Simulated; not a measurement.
System: CoPtO₂, space group R-3m (No. 166) (cell built by us, not taken from a database).

The given structure:
```yaml
crystal:
  lattice:
    - [1.48286, 0.85613, 6.05051]
    - [-1.48286, 0.85613, 6.05051]
    - [0.00000, -1.71226, 6.05051]
  atoms:
    - { symbol: Pt, position: [0.00000, 0.00000, 0.00000] }
    - { symbol: Co, position: [0.50000, 0.50000, 0.50000] }
    - { symbol: O, position: [0.10853, 0.10853, 0.10853] }
    - { symbol: O, position: [0.89147, 0.89147, 0.89147] }
```

Computed with an electronic-structure code: plane-wave density functional theory, PAW datasets, Gaussian smearing 0.05 eV: several starts of the open shells under a Hubbard U at the geometry and magnetic order given; energies are counted from the lowest state found. Level: PBE+U, collinear spin. Hubbard U_eff: Co 3.3 eV.

- PAW set: soft_2
- wave cutoff: 420 eV
- k mesh of first row: 6×6×6

Key: 1 = carried from the relaxation (signs du) 2.4 μB; 2 = from atoms, symmetry kept, no search for lower states (signs du) 2.4 μB.

Predict the energy relative to the first start of each start.

Among these starts the lowest is no. 1; no. 2 is 132.5 meV/atom higher.

| start | energy relative to the first start (meV/atom) | largest moment (μB) | pressure (GPa) |
| --- | --- | --- | --- |
| no. 1 | 0.0 | 2.213 | −0.67 |
| no. 2 | 132.5 | 2.643 | 1.50 |

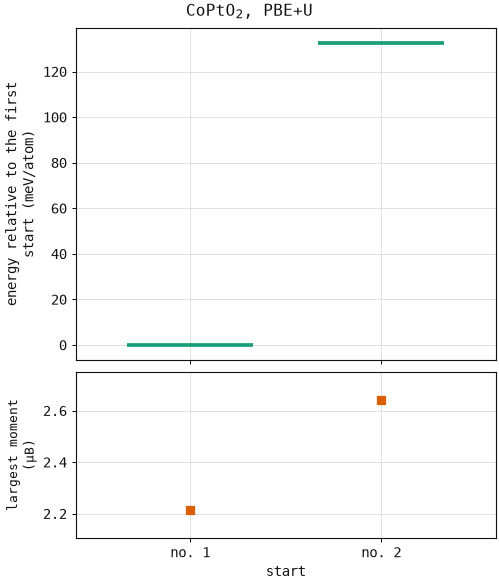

Run times: of two of the runs behind this (PBE+U single point; inputs of 4 atoms), the shorter needed 7.5 s of wall time and the longer 20 s, on 2 threads of Arm Neoverse N1. Launch command: `dft run input.yaml --threads 2 --pin off --max-ram 2662MiB --backend cpu --events-out ev --progress --plain --runs-dir out`. The hosts were shared, and the program was a development build.
